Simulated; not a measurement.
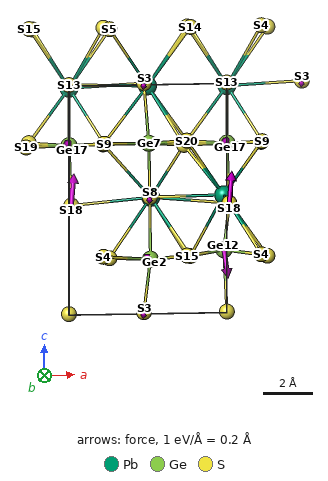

Starting geometry of crystalline GePbS3 (built on the cubic perovskite type) with the computed forces as purple arrows. The picture is a ball-and-stick view of the cell of the calculation, seen along the b axis.

Case: shaken.

Computed with DFT, PBEsol, plane waves, PAW. Settings: plane-wave cutoff 420 eV; k-point mesh 4 × 4 × 2; occupations fermi dirac; smearing width 0.05 eV; no spin polarisation; cell and atoms relaxed; force threshold 0.01 eV/Å; at most 120 steps.

Q: Is this structure relaxed? If not, where do the atoms go?

A: It isn't relaxed: the largest force vector, on an S atom, is 6.75 eV/Å. The final displacements have little in common with the starting forces (cosine between the two patterns 0.02). The largest move relative to the cell is that of an S atom, 1.25 Å roughly along −b. Largest moves by element: S 1.25 Å, Ge 1.14 Å, Pb 0.95 Å. Cell: a 6.518 → 6.223 Å (−4.5 %), b 6.583 → 6.971 Å (+5.9 %), c 9.456 → 11.155 Å (+18.0 %), α 91.5° → 95.5°, β 89.1° → 86.2°, γ 89.7° → 90.5°. Volume +18.5 %. Some distances before and after: Ge–S 2.393 → 4.275 Å, Pb–S 3.279 → 5.041 Å, Ge–S 2.211 → 3.951 Å, Ge–S 2.223 → 3.819 Å. New near contacts form: Pb–S (3.43 → 2.81 Å), Pb–S (3.47 → 2.86 Å). Near contacts open: Ge–S (2.21 → 3.95 Å), Ge–S (2.22 → 3.33 Å), Ge–S (2.22 → 3.82 Å), Ge–S (2.39 → 3.68 Å). Bond angles that change, for instance: Ge–S–Ge 177.9° → 101.1°, S–Ge–S 171.2° → 109.6°, Ge–S–Ge 168.1° → 108.7°. The space group stays P1 (No. 1). Over 55 accepted moves (64 points after the start) the energy falls by 336 meV per atom. Largest force component: 6.7 eV/Å at the start, 0.0077 eV/Å at the end. Pressure: 5.36 GPa at the start and −0.01 GPa at the end. The line search rejected the trial steps at points 20, 31, 39, 41, 47, 52, 55 of the run, counted from 0. At 2 points the geometry stayed and the basis and grid were re-selected for the new cell (energy shift of 3.3 meV per atom at most each time).

Run time: the PBEsol relaxation behind this (20 atoms in its input) needed 7.1 min (wall time) on one NVIDIA H100 GPU, with 2 threads of AMD EPYC 7R13 (Zen 3). The host was shared, so the time is rough. The program was a development build.
